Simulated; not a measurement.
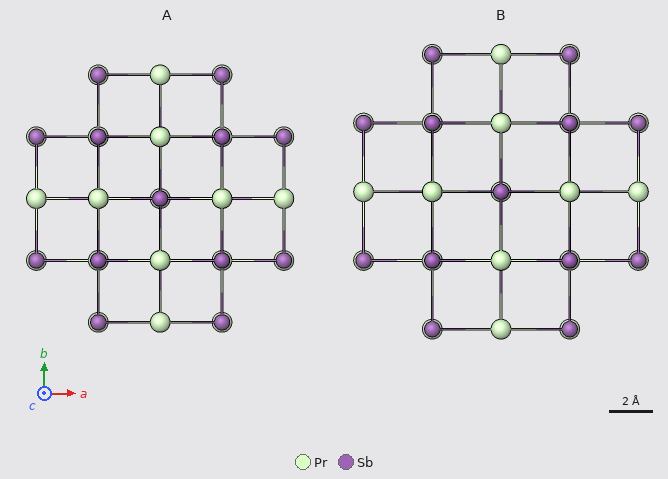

Two geometries of crystalline PrSb (a generated structure, set up in Fm-3m) (coarse preliminary run), drawn at one scale. One is the start of a relaxation, the other its converged end. Style: ball-and-stick. Shown: the conventional cell (4 times the calculation's cell), along the c axis. Lengths and directions refer to the drawn axes.

The calculation used an electronic-structure code, DFT PBE, scalar-relativistic, plane waves, PAW; 4f electrons in the core of a trivalent norm-conserving potential. Settings: plane-wave cutoff 660 eV; k-point mesh 6 × 6 × 6; occupations gaussian; smearing width 0.1 eV; no spin polarisation; cell and atoms relaxed; force threshold 0.04 eV/Å; at most 70 steps.

**Which geometry has the lower energy?**

Structure B is the relaxed one. Over 4 accepted moves (5 points after the start) the energy falls by 722 meV per atom. All forces vanish by symmetry, so only the cell relaxes. The pressure goes from 33.06 to 0.18 GPa. The SCF was repeated once at an unchanged geometry on a basis and grid sized afresh for the cell, which shifted the energy by 3.0 meV per atom at most. No atom moves by more than 0.005 Å relative to the cell. The drawn cell changes as follows: a = b = c 5.788 → 6.428 Å (+11.1 %); the volume changes by +37.0 %. Among the contacts that change: Pr–Sb 2.894 → 3.214 Å. The space group stays Fm-3m (No. 225). The run took 24 s on 1 thread of Intel(R) Xeon(R) Processor @ 2.50GHz (Skylake/Cascade Lake), on a shared host, peak memory 0.38 GiB.
